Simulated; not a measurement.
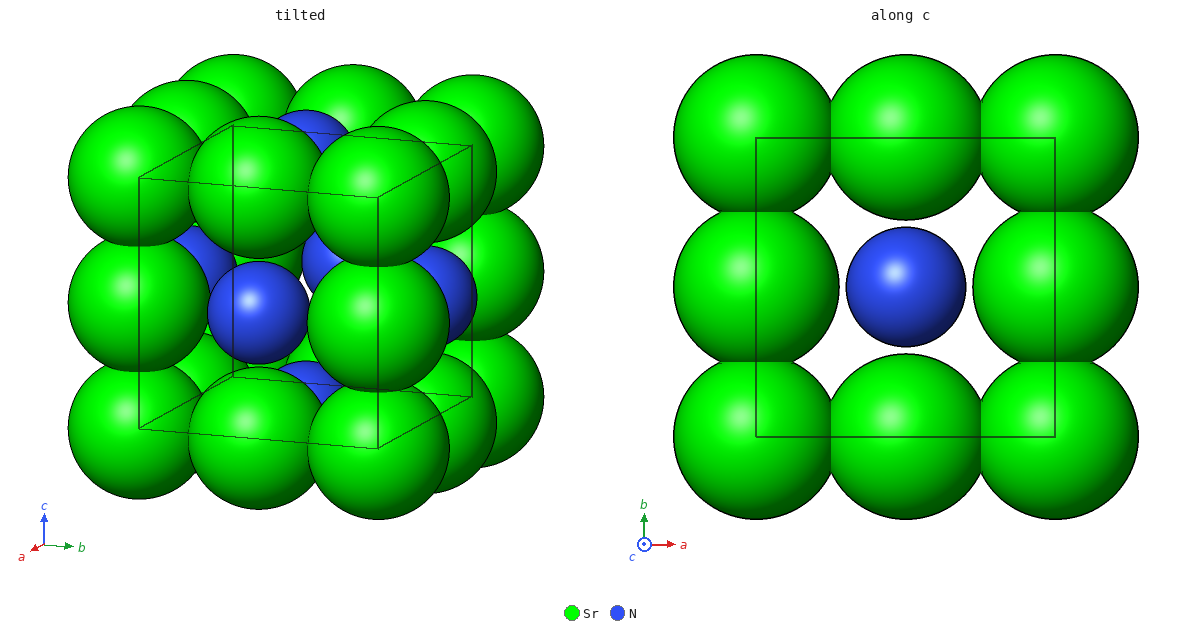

Crystal structure, space-filling style, seen slightly off an axis and along the c axis. The frame is the conventional unit cell; atoms at its boundary are shown with their periodic copies. Cell: a = 5.74 Å, b = 5.74 Å, c = 5.74 Å, α = 90.00°, β = 90.00°, γ = 90.00°.

Its origin is a random cell made by a generator, so it need not be a real form of the compound. Earlier steps of the study may have refined or changed the cell and positions. The program was used for an electronic-structure calculation on it.

> What structure is drawn here?

It has the composition Sr4N3. The lattice is primitive cubic and the space group Pm-3m (No. 221). With Z = 1, the cell contains 4 Sr, 3 N. About every N there are four Sr in a square planar arrangement at about 2.9 Å.

Electronic-structure method: DFT PBE, scalar-relativistic, plane waves, PAW. Parameters: 420 eV cutoff, an 8×8×8 grid in reciprocal space, Gaussian smearing of 0.1 eV, collinear spins.

> Which atoms carry magnetic moments in this run, and how do they order?

The state reached has parallel main moments. Sizes: N 1.1 μB; net moment 2.5 μB in the run's cell of 7 atoms.

> What does the calculation say: metal or gapped?

No gap: in this calculation bands cross the Fermi level.

> What net charge does each kind of atom have (Bader)?

Sr +0.16 to +1.12 e; N -1.17 e.

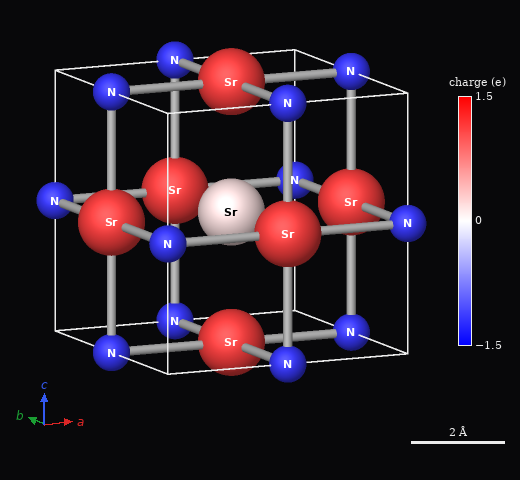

The atoms coloured by those charges. The run's cell of 7 atoms is drawn, so axes and origin can differ from the first picture.

> Does the calculation find this structure at rest?

Yes. All forces vanish to within 0.01 eV/Å. The pressure is 0.0 GPa, close to zero.

Time and hardware: the run behind this (7 atoms in its input, 2 SCF iterations) took 2.3 min of wall time on one thread of Arm Neoverse V2, with a peak memory of 0.84 GiB. The command was `dft run input.yaml --threads 1 --pin off --max-ram 2048MiB --backend cpu --events-out ev --progress --plain --runs-dir out`. The host was shared with other jobs. The program was a development build.
